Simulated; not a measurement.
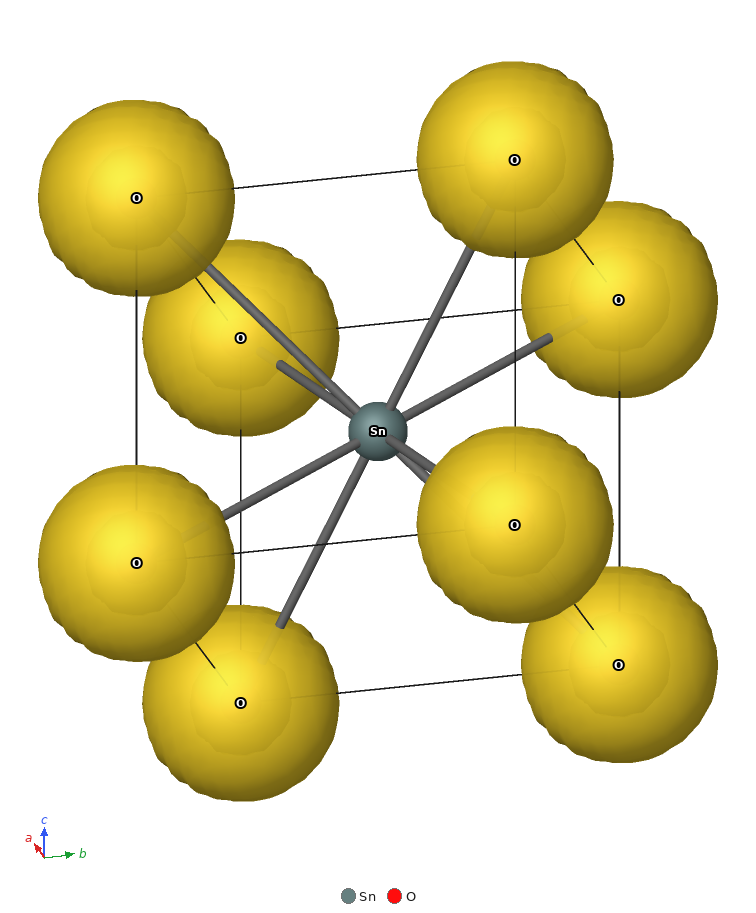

SnO. Isosurface of the electron localisation function at 0.75 (yellow), seen at an oblique angle. Only the valence region is drawn (cores and ρ < 0.01 e/Å³ removed). Sticks mark near contacts.

Space group Pm-3m; a structure generated by program, which may or may not match a known phase.

Level of theory: DFT PBE, scalar-relativistic, plane waves, PAW.

Question: Describe the localisation domains.

Answer: At this value the surface marks out one region wrapped around O (its valence shell), counted in one cell of 2 atoms. Regions shared between cells count once. Profiles from the grid: Sn–O (2.71 Å): the ELF is about 0.15 at the midpoint (no shared electron pair shows on this line).

Question: Does the calculation give a band gap?

Answer: It has no gap at the Fermi level at this level of theory.

Cost: the PBE cell relaxation behind this (2 atoms in its input) took 8.4 s (wall time) on one thread of Intel Xeon Platinum 8488C (Sapphire Rapids), with a peak memory of 0.39 GiB. The host was shared with other jobs. The program was a development build.
